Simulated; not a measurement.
Run report: SnSe$_{2}$, band-structure calculation

- system: SnSe$_{2}$ (P-3m1, 3 atoms in the cell)
- method: DFT, r2SCAN with spin-orbit coupling, plane waves, PAW

The structure was built on a prototype by a generator. The geometry comes from this level: r2scan-rvv10 (a point of a series of strains). It belongs to a series of runs on one base structure; here: uniaxial_z strain -2.0%. Figures and captions count atoms from 1; the log counts them from 0 in places.

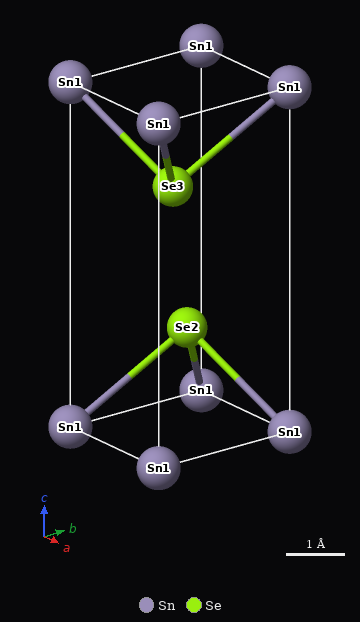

Fig. 1: The structure (ball-and-stick view of the cell of the calculation, seen slightly off an axis; atoms are numbered from 1 in the order of the input). An atom can appear more than once, as a periodic image.

Key numbers

```csv
quantity,value
outcome,converged
space group (tolerance 0.01 Å),P-3m1 (164)
electrons treated,46
free energy,−16979.3657 eV
Fermi energy,8.380 eV
gap on the k-point mesh,0.90 eV
net moment of the cell,0.00 μB
integrated absolute moment,0.00 μB
pressure,1.38 GPa
largest force (length of the vector),0.033 eV/Å
hardware,"1 × NVIDIA H100 80GB HBM3, 2 threads of AMD EPYC (Zen 3), 288 GiB of memory available, shared host"
wall time,20 s (CPU time 32 s)
peak memory,1.7 GiB
```

Input file
```yaml
crystal:
  lattice:
    - [3.8251493298, 0.0, 0.0]
    - [-1.9125746649, 3.3126764929, 0.0]
    - [0.0, 0.0, 6.1025374831]
  atoms:
    - { symbol: Sn, position: [0.0, 0.0, 0.0] }
    - { symbol: Se, position: [0.3333333333, 0.6666666667, 0.2577190212] }
    - { symbol: Se, position: [0.6666666667, 0.3333333333, 0.7422809788] }
kpoints:
  mp_grid: { grid: [12, 12, 4] }
  band_path:
    path:
      - [0.0, 0.0, 0.0]
      - [0.5, 0.0, 0.0]
      - [0.3333333333, 0.3333333333, 0.0]
      - [0.0, 0.0, 0.5]
      - [0.5, 0.0, 0.5]
      - [0.3333333333, 0.3333333333, 0.5]
      - [-0.075521, 0.151042, 0.0]
      - [0.0, 0.447917, 0.338542]
    npoints: 1
hamiltonian:
  xc: r2scan
scf:
  occupations: { method: fermi_dirac, width: 0.02 }
  n_extra_bands: 8
magnetization:
  noncollinear: true
  spin_orbit: true
output:
  forces: true
  stress: true
  eigenvalues: true
  write_density: true
  write_potential: true
  elf: true
  volumetric_format: npy
```

Log
```
scf.n_extra_bands = 8 over 46 filled bands (N_el = 46.0): the run solves 54 bands
Engine: dft, x86_64-unknown-linux-gnu
Pseudopotentials: kind: paw_fr
Pseudopotential: Sn, paw_fr, valence charge 14, recommended cutoff 500 eV (meta_gga), Sn.paw#standard-fr
Pseudopotential: Se, paw_fr, valence charge 16, recommended cutoff 500 eV (meta_gga), Se.paw#standard-fr
Functional definition: r2SCAN
  parameter k0 = 0.174
  parameter k1 = 0.065
  parameter a1 = 4.9479
  exchange = r2scan_x(k0 = k0, k1 = k1, a1 = a1)
  correlation = r2scan_c
non-collinear run that drives no moment, with spin-orbit: no starting moment large enough to seed its density (crystal.atoms[].spin), no starting occupations that ask for one, no magnetisation constraint and no magnetic field, so the semilocal B_xc is pinned to zero
Crystal: 3 atoms, lattice volume = 77.328 Å³
Basis set: ecut = 500 eV, 1949 PW (Γ), exchange–correlation on 120×120×180 points (64 copies of the dense FFT grid, shifted against one another)
Bands: 54, of which v1, the nominal top of the filled ones, is band 46 counted from 1 (45 counted from 0)
Symmetry: 12 space group operations + 12 with time reversal
Magnetic group: BNS 164.86 (UNI 1316), of the structure as read, at distance tolerance 4.3e-5 Å
k-points: 69 of 576
Projection manifold: j_resolved (fully-relativistic pseudo-atomic orbitals)
Non-local potential: Sn, projectors of the file, l = 0: 2, l = 1: 4, l = 2: 4, l = 3: 4
Non-local potential: Se, projectors of the file, l = 0: 2, l = 1: 4, l = 2: 6, l = 3: 2
PAW form: soft (Blöchl's): semilocal exchange-correlation on the pseudo side does not see the compensation charge
PAW frozen core: Sn, regenerated for the run's functional (the file was generated under x = pbe(κ = 0.804, μ = 0.2195149727645171), c = pbe(β = 0.06672455060314922))
PAW frozen core: Se, regenerated for the run's functional (the file was generated under x = pbe(κ = 0.804, μ = 0.2195149727645171), c = pbe(β = 0.06672455060314922))
PAW one-centre angular grid: Sn, 590 points (default); XC on 273 of its mesh's 2787 points in the sphere
PAW one-centre angular grid: Se, 590 points (default); XC on 265 of its mesh's 2701 points in the sphere
Initial density: superposition of atomic densities (chi_scale 0.1, normalization cell, long waves kept (reshape's long-wave potential 0.09 eV rms))
Initial wavefunctions: pseudopotential atomic-orbital guess
Functional: x = r2scan, c = r2scan; τ floored in thin density (d = 2e-4 eV/Å³)
iter 1 solved again at ethr=2.74e-3 eV; its pass at ethr=3.10e-3 eV (dr2=1.26e0 eV) is discarded
SCF iter   1: F=—  HF=-16979.555834 eV  |F-HF|=—  |Δ(HF+E_count)|=         —  Δρ=3.53e-2  dr2=1.27e0  dr2_τ=1.69e-3  dr2_m=0.00e0 (ungated)  ethr=2.74e-3  |M|=0.00e0 ∫|m|=0.00e0 μB  |m|>n=0.0e0 m-floor=0.0e0 τ_xc=0.0e0  β_m=0.30  ⟨swp⟩=1.0  Hψ=10819  notcnv=0
preconditioner: auto → Resta (q_TF=auto, 2.502 Å⁻¹)  ε∞=3.9  [insulator: Δε(μ)=0.747 eV  Ē_g=9.937 eV  σ=0.020 eV  W_gap=1.00  n_scr=22 (ndim 8)  ℏωp=16.9 eV  f_vac=0.031  D(μ)=0.00/eV (n_scr^D=0)  ε∞_Penn≈3.9]
spin=Noncollinear: Resta preconditioning applied to the charge; magnetization (m_x, m_y, m_z) channels mix plain (no charge-response kernel on spin).
SCF iter   2: F=—  HF=-16979.463639 eV  |F-HF|=—  |Δ(HF+E_count)|=   9.22e-2  Δρ=2.59e-2  dr2=5.61e-1  dr2_τ=6.88e-4  dr2_m=0.00e0 (ungated)  ethr=2.74e-3  |M|=0.00e0 ∫|m|=0.00e0 μB  |m|>n=0.0e0 m-floor=0.0e0 τ_xc=0.0e0  β_m=0.63  ⟨swp⟩=2.0  Hψ=2145  notcnv=0
SCF iter   3: F=—  HF=-16979.362088 eV  |F-HF|=—  |Δ(HF+E_count)|=   1.02e-1  Δρ=4.59e-3  dr2=1.28e-2  dr2_τ=1.34e-4  dr2_m=0.00e0 (ungated)  ethr=1.22e-3  |M|=0.00e0 ∫|m|=0.00e0 μB  |m|>n=0.0e0 m-floor=0.0e0 τ_xc=0.0e0  β_m=0.71  ⟨swp⟩=2.9  Hψ=2667  notcnv=0  defer=118
SCF iter   4: F=—  HF=-16979.365198 eV  |F-HF|=—  |Δ(HF+E_count)|=   3.11e-3  Δρ=1.17e-3  dr2=1.20e-3  dr2_τ=6.50e-6  dr2_m=0.00e0 (ungated)  ethr=2.77e-5  |M|=0.00e0 ∫|m|=0.00e0 μB  |m|>n=0.0e0 m-floor=0.0e0 τ_xc=0.0e0  β_m=0.76  ⟨swp⟩=3.2  Hψ=3694  notcnv=0  defer=184
SCF iter   5: F=—  HF=-16979.365625 eV  |F-HF|=—  |Δ(HF+E_count)|=   4.27e-4  Δρ=4.05e-4  dr2=1.26e-4  dr2_τ=1.02e-6  dr2_m=0.00e0 (ungated)  ethr=2.61e-6  |M|=0.00e0 ∫|m|=0.00e0 μB  |m|>n=0.0e0 m-floor=0.0e0 τ_xc=0.0e0  β_m=0.80  ⟨swp⟩=2.0  Hψ=3541  notcnv=0  defer=184
SCF iter   6: F=—  HF=-16979.365576 eV  |F-HF|=—  |Δ(HF+E_count)|=   4.94e-5  Δρ=1.06e-4  dr2=8.17e-6  dr2_τ=4.81e-8  dr2_m=0.00e0 (ungated)  ethr=2.74e-7  |M|=0.00e0 ∫|m|=0.00e0 μB  |m|>n=0.0e0 m-floor=0.0e0 τ_xc=0.0e0  β_m=0.81  ⟨swp⟩=2.0  Hψ=3358  notcnv=0  defer=184
SCF iter   7: F=—  HF=-16979.365703 eV  |F-HF|=—  |Δ(HF+E_count)|=   1.27e-4  Δρ=3.36e-5  dr2=8.35e-7  dr2_τ=3.96e-9  dr2_m=0.00e0 (ungated)  ethr=1.78e-8  |M|=0.00e0 ∫|m|=0.00e0 μB  |m|>n=0.0e0 m-floor=0.0e0 τ_xc=0.0e0  β_m=0.90  ⟨swp⟩=2.0  Hψ=3396  notcnv=0  defer=184
SCF iter   8: F=-16979.365703 eV  HF=-16979.365703 eV  |F-HF|=3.29e-8  |Δ(HF+E_count)|=   8.39e-7  Δρ=9.34e-6  dr2=7.43e-8  dr2_τ=5.78e-10  dr2_m=0.00e0 (ungated)  ethr=2.17e-10  |M|=0.00e0 ∫|m|=0.00e0 μB  |m|>n=0.0e0 m-floor=0.0e0 τ_xc=0.0e0  ⟨swp⟩=13.6  Hψ=14198  notcnv=0
SCF 1 converged in 8 iterations: F = -16979.365703 eV  dr2 = 7.43e-8
  Residual-converged pass: ⟨swp⟩=3.2  Hψ=3564  notcnv=0  max |occ|·‖R‖ = 7.1e-9 eV (tolerance 1.0e-8 eV)  dr2=7.43e-8  dr2_τ=5.78e-10  dr2_m=0.00e0 (ungated)  dr2_onsite=6.09e-9  max |Δocc| = 6.0e-20
  greatest PAW one-centre occupation: 0.999 electrons in one spin orbital (limit 2), on the Se atom at site 1 (counted from 0), in its partial waves of l = 2
NSCF: frozen V_eff on 8 k-points
SCF converged after 8 iterations
Magnetization: |M| = 0.0000 μB,  M = (+0.0000, +0.0000, +0.0000) μB
Absolute magnetization: 0.0000 μB (∫|m|)
  site 0: m = (+0.0000, +0.0000, +0.0000) μB, |m| = 0.0000 μB  (R = 1.12 Å)
  site 1: m = (+0.0000, +0.0000, +0.0000) μB, |m| = 0.0000 μB  (R = 1.12 Å)
  site 2: m = (+0.0000, +0.0000, +0.0000) μB, |m| = 0.0000 μB  (R = 1.12 Å)
Free energy (F): -16979.365703 eV
Harris-Foulkes:  -16979.365703 eV  (|F-HF|=3.29e-8)
Internal energy: -16979.365703 eV  (E = F + TS)
E sigma→0 (E₀):  -16979.365703 eV
Fermi energy:    8.380234 eV
--- Per-component energies (eV) ---
  E_band       = -894.639902
  E_kinetic    = 425.233027
  E_local      = -5980.062341  (includes V_loc(G=0)·N_el)
  E_nonlocal   = -1221.392264
  E_hartree    = 3069.048236
  E_xc         = -570.134076
  E_vxc        = -314.167396  (∫ρ·V_xc dr)
  E_paw        = -7998.593940  (= ΣΔE_a)
  E_vpaw       = 40.975204  (= ΣTr[D̂ρ^β])
  E_aug_tail   = -0.000421  (compensation charges beyond the density's cutoff)
  E_vtau       = 16.685203  (kinetic-family band-sum trace: ∫τ·v_τ [+ j·A + Jᵃ·Aᵃ] dr)
  E_ewald      = -4700.714295
  E_core_change = -2.749631  (= ΣΔE_core)
  E_smearing   = -0.000000  (= −TS)
  E_closure    = -0.000000  (closes the sum)
  Σ components = -16979.365703   (vs F -16979.365703, Δ=0.00e0)
--- Forces (eV/Å), atoms counted from 1 ---
  atom   1  Sn     0.00000000     0.00000000     0.00000000
  atom   2  Se     0.00000000     0.00000000    -0.03297392
  atom   3  Se     0.00000000    -0.00000000     0.03297392
  max |Σ_I F_I| component: 4.63e-18 eV/Å
--- Stress (GPa, compression-positive) ---
        1.286359       0.000000       0.000000
        0.000000       1.286359       0.000000
        0.000000       0.000000       1.565614
  P = ⅓ Tr σ = 1.3794 GPa (13.794 kbar)
--- Band table (eV; the first three rows and the last of 69) ---
  k-point 0: bands = ["-40.2599", "-40.2599", "-40.2597", "-40.2597", "-40.2346", "-40.2346", "-40.2341", "-40.2341", "-39.3689", "-39.3689", "-39.3689", "-39.3689", "-39.3483", "-39.3483", "-39.3476", "-39.3476", "-39.3359", "-39.3359", "-39.3355", "-39.3355", "-14.7228", "-14.7228", "-14.6992", "-14.6992", "-13.6991", "-13.6991", "-13.6676", "-13.6676", "-13.6550", "-13.6550", "-6.5162", "-6.5162", "-4.7574", "-4.7574", "1.5484", "1.5484", "6.9574", "6.9574", "7.3007", "7.3007", "7.3606", "7.3606", "7.5692", "7.5692", "7.8649", "7.8649", "9.2271", "9.2271", "11.3142", "11.3142", "12.6670", "12.6670", "13.0793", "13.0793"]
  k-point 1: bands = ["-40.2599", "-40.2599", "-40.2598", "-40.2598", "-40.2346", "-40.2346", "-40.2342", "-40.2342", "-39.3689", "-39.3689", "-39.3689", "-39.3689", "-39.3482", "-39.3482", "-39.3477", "-39.3477", "-39.3359", "-39.3359", "-39.3355", "-39.3355", "-14.7228", "-14.7228", "-14.6992", "-14.6992", "-13.6991", "-13.6991", "-13.6676", "-13.6676", "-13.6550", "-13.6550", "-6.4141", "-6.4141", "-4.9622", "-4.9622", "2.0186", "2.0186", "6.4990", "6.4990", "7.0343", "7.0343", "7.2782", "7.2782", "7.4131", "7.4131", "7.6872", "7.6872", "10.1220", "10.1220", "11.3052", "11.3052", "12.5111", "12.5111", "12.9068", "12.9068"]
  k-point 2: bands = ["-40.2598", "-40.2598", "-40.2598", "-40.2598", "-40.2344", "-40.2344", "-40.2344", "-40.2344", "-39.3689", "-39.3689", "-39.3689", "-39.3689", "-39.3480", "-39.3480", "-39.3480", "-39.3480", "-39.3357", "-39.3357", "-39.3357", "-39.3357", "-14.7228", "-14.7228", "-14.6992", "-14.6992", "-13.6990", "-13.6990", "-13.6676", "-13.6676", "-13.6550", "-13.6550", "-6.2816", "-6.2816", "-5.1903", "-5.1903", "2.6366", "2.6366", "5.5649", "5.5649", "6.9239", "6.9239", "7.2287", "7.2287", "7.5008", "7.5008", "7.7734", "7.7734", "10.7001", "10.7001", "11.2403", "11.2403", "12.3647", "12.3647", "12.7462", "12.7462"]
  k-point 68: bands = ["-40.2596", "-40.2596", "-40.2595", "-40.2595", "-40.2343", "-40.2343", "-40.2343", "-40.2343", "-39.3685", "-39.3685", "-39.3685", "-39.3685", "-39.3480", "-39.3480", "-39.3480", "-39.3480", "-39.3355", "-39.3355", "-39.3355", "-39.3355", "-14.7162", "-14.7162", "-14.7086", "-14.7086", "-13.6954", "-13.6954", "-13.6898", "-13.6898", "-13.6402", "-13.6402", "-4.3951", "-4.3951", "-4.3830", "-4.3830", "0.4723", "0.4723", "3.5777", "3.5777", "3.5785", "3.5785", "4.0409", "4.0409", "7.4192", "7.4192", "7.5112", "7.5112", "10.5058", "10.5058", "12.7089", "12.7089", "12.9023", "12.9023", "14.2972", "14.2972"]
```

File rho_z.tsv
```
# z_ang	rho[e/angstrom^3]	m_x[e/angstrom^3]	m_y[e/angstrom^3]	m_z[e/angstrom^3]	m_norm[e/angstrom^3]
# format = dft-planar-average/11
# lattice	3.825149330	0.000000000	0.000000000
# lattice	-1.912574665	3.312676493	0.000000000
# lattice	0.000000000	0.000000000	6.102537483
# sites	3
# site	50	0.000000000	0.000000000	0.000000000
# site	34	0.000000000	2.208450995	1.572739987
# site	34	1.912574665	1.104225498	4.529797496
0.000000	1.059835e0	0.000000e0	0.000000e0	0.000000e0	0.000000e0
0.135612	9.911249e-1	0.000000e0	0.000000e0	0.000000e0	0.000000e0
0.271224	8.202931e-1	0.000000e0	0.000000e0	0.000000e0	0.000000e0
0.406836	6.247197e-1	0.000000e0	0.000000e0	0.000000e0	0.000000e0
0.542448	4.699239e-1	0.000000e0	0.000000e0	0.000000e0	0.000000e0
0.678060	3.803326e-1	0.000000e0	0.000000e0	0.000000e0	0.000000e0
0.813672	3.514131e-1	0.000000e0	0.000000e0	0.000000e0	0.000000e0
0.949284	3.852560e-1	0.000000e0	0.000000e0	0.000000e0	0.000000e0
1.084896	5.081379e-1	0.000000e0	0.000000e0	0.000000e0	0.000000e0
1.220507	7.678484e-1	0.000000e0	0.000000e0	0.000000e0	0.000000e0
1.356119	1.157772e0	0.000000e0	0.000000e0	0.000000e0	0.000000e0
1.491731	1.498137e0	0.000000e0	0.000000e0	0.000000e0	0.000000e0
1.627343	1.524419e0	0.000000e0	0.000000e0	0.000000e0	0.000000e0
1.762955	1.204135e0	0.000000e0	0.000000e0	0.000000e0	0.000000e0
1.898567	7.813769e-1	0.000000e0	0.000000e0	0.000000e0	0.000000e0
2.034179	4.671000e-1	0.000000e0	0.000000e0	0.000000e0	0.000000e0
2.169791	2.899954e-1	0.000000e0	0.000000e0	0.000000e0	0.000000e0
2.305403	1.965849e-1	0.000000e0	0.000000e0	0.000000e0	0.000000e0
2.441015	1.423734e-1	0.000000e0	0.000000e0	0.000000e0	0.000000e0
2.576627	1.043012e-1	0.000000e0	0.000000e0	0.000000e0	0.000000e0
2.712239	7.714259e-2	0.000000e0	0.000000e0	0.000000e0	0.000000e0
2.847851	6.017336e-2	0.000000e0	0.000000e0	0.000000e0	0.000000e0
2.983463	5.203213e-2	0.000000e0	0.000000e0	0.000000e0	0.000000e0
3.119075	5.203213e-2	0.000000e0	0.000000e0	0.000000e0	0.000000e0
3.254687	6.017336e-2	0.000000e0	0.000000e0	0.000000e0	0.000000e0
3.390299	7.714259e-2	0.000000e0	0.000000e0	0.000000e0	0.000000e0
3.525911	1.043012e-1	0.000000e0	0.000000e0	0.000000e0	0.000000e0
3.661522	1.423734e-1	0.000000e0	0.000000e0	0.000000e0	0.000000e0
3.797134	1.965849e-1	0.000000e0	0.000000e0	0.000000e0	0.000000e0
3.932746	2.899954e-1	0.000000e0	0.000000e0	0.000000e0	0.000000e0
4.068358	4.671000e-1	0.000000e0	0.000000e0	0.000000e0	0.000000e0
4.203970	7.813769e-1	0.000000e0	0.000000e0	0.000000e0	0.000000e0
4.339582	1.204135e0	0.000000e0	0.000000e0	0.000000e0	0.000000e0
4.475194	1.524419e0	0.000000e0	0.000000e0	0.000000e0	0.000000e0
4.610806	1.498137e0	0.000000e0	0.000000e0	0.000000e0	0.000000e0
4.746418	1.157772e0	0.000000e0	0.000000e0	0.000000e0	0.000000e0
4.882030	7.678484e-1	0.000000e0	0.000000e0	0.000000e0	0.000000e0
5.017642	5.081379e-1	0.000000e0	0.000000e0	0.000000e0	0.000000e0
5.153254	3.852560e-1	0.000000e0	0.000000e0	0.000000e0	0.000000e0
5.288866	3.514131e-1	0.000000e0	0.000000e0	0.000000e0	0.000000e0
5.424478	3.803326e-1	0.000000e0	0.000000e0	0.000000e0	0.000000e0
5.560090	4.699239e-1	0.000000e0	0.000000e0	0.000000e0	0.000000e0
5.695702	6.247197e-1	0.000000e0	0.000000e0	0.000000e0	0.000000e0
5.831314	8.202931e-1	0.000000e0	0.000000e0	0.000000e0	0.000000e0
5.966926	9.911249e-1	0.000000e0	0.000000e0	0.000000e0	0.000000e0
```

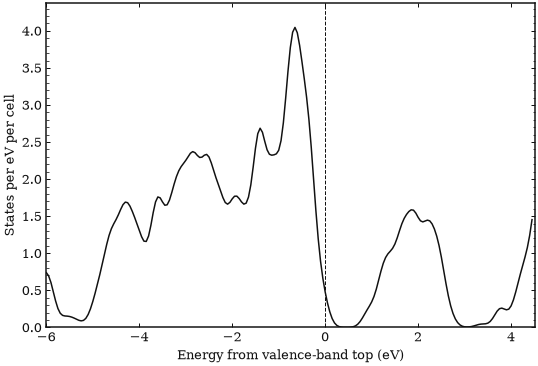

Fig. 2: Density of states (the curve is built from the levels of the k mesh with Gaussians 0.3 eV wide, which also blur the band edges), with energies from the valence-band top. There is a gap of 0.90 eV on the k-point mesh. Small ripples come from the finite k-point mesh.

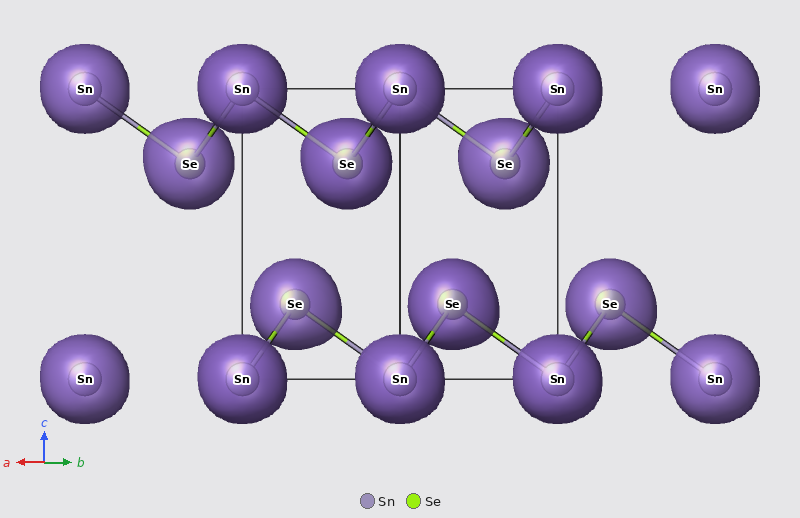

Fig. 3: Isosurface of the valence electron density at 0.6 e/Å³ (purple), seen along [110]. Sticks mark near contacts. The outline is the cell set on symmetry axes. At this value the density breaks into separate islands; it holds about 75 % of the electrons treated as valence (semicore included). It is pinched off along the Sn–Se (2.71 Å) contacts. On the grid the lowest density along these lines, outside the cores, is 0.39 e/Å³ (Sn–Se, 2.71 Å). The plotted fields are those of the smooth pseudo-waves, so they aren't physical inside the PAW spheres.

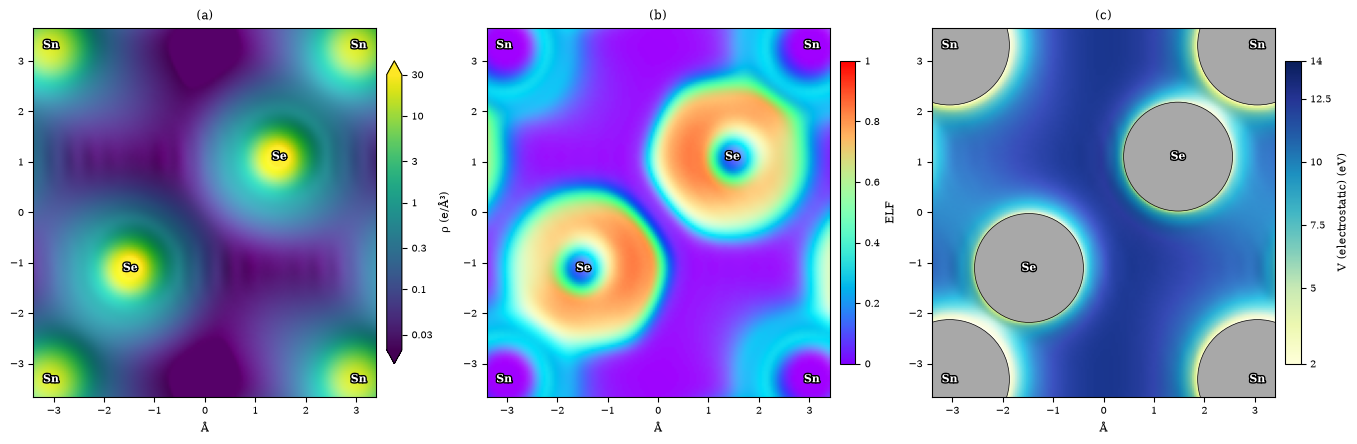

Fig. 4: (a) valence electron density; (b) electron localisation function; (c) electrostatic potential energy of an electron on the (110) plane of the conventional cell. Grey discs, where drawn, cover atomic cores. The section cuts through Sn and Se sites. Sn–Se (2.71 Å): the density is about 0.4 e/Å³ at the midpoint; the ELF is about 0.60 at the midpoint. Away from the nuclei the density in this plane falls to 0.01 e/Å³ at its lowest. Outside the cores the potential energy rises away from the atoms and is highest about 2.7 Å from the nearest atoms; outside the discs it spans about 11 eV, and its zero is arbitrary.
